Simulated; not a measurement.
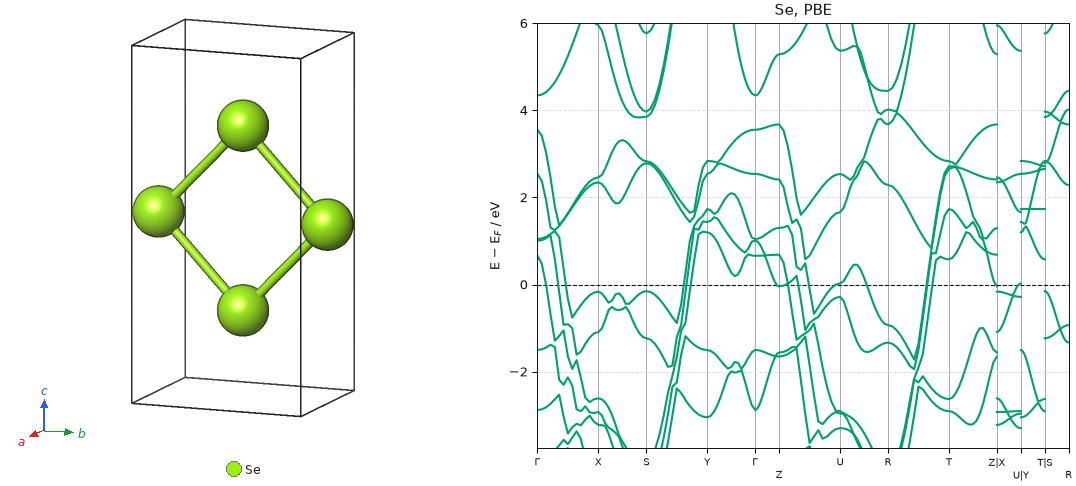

Describe the figure.

Band structure of Se, space group Pmmm, 3 atoms in the cell, beside the structure. Level of theory: DFT PBE, scalar-relativistic, plane waves, PAW, no spin polarisation, 16×12×6 k mesh, 420 eV cutoff. Energies are counted from the Fermi level.

A metal: 3 bands cross the Fermi level along this path. At Y the nearest levels lie 1.50 eV below and 1.20 eV above the Fermi level.

The structure is an invented one, so it need not be a known or stable phase.

Time and hardware: the PBE single point behind this (3 atoms in its input) took 3.3 min on one thread of Intel Xeon at 2.5 GHz (Skylake/Cascade Lake), with a peak memory of 0.91 GiB. The host was shared, and the program was a development build.
